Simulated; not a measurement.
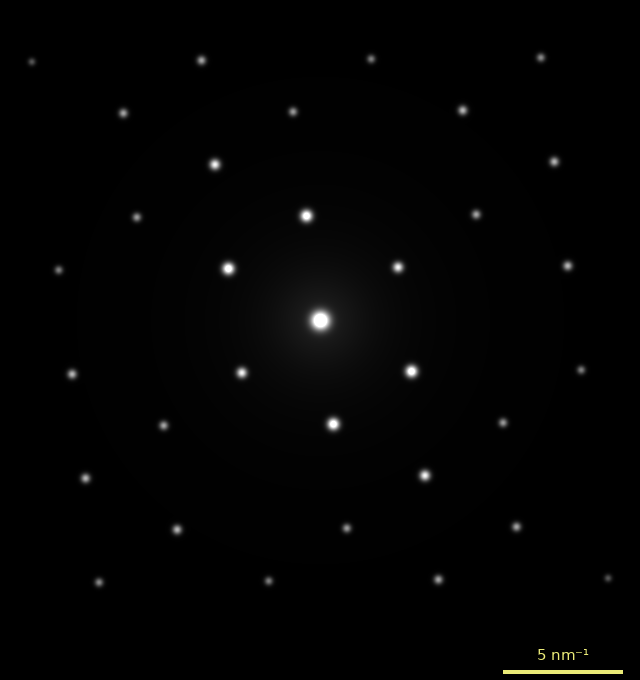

The pattern is a kinematic simulation for 100 kV electrons (no multiple scattering; isotropic B = 0.3 Å²).

Q: What net do the spots form, and what spacings does it show?

A: The spots form a centred rectangular net whose two shortest vectors correspond to d = 2.51 Å and 2.26 Å, 63.3° apart.

Q: What is the point symmetry of the pattern, intensities included?

A: 2mm.

Q: What was simulated?

A: This cannot be fixed from one zone alone; the pattern is [101] of Ta, space group P6_3/mmc (No. 194), a = 2.904 Å, c = 5.130 Å (hexagonal axes). The net vectors are 0 1 0 and 1 0 -1. Structure: the input geometry of an electronic-structure calculation (not necessarily at equilibrium); the starting structure was generated, so it need not be a known form of this composition.

Cost: the PBE single point behind this (2 atoms in its input) took 15 s on 2 threads (processor not recorded). The program was a development build.
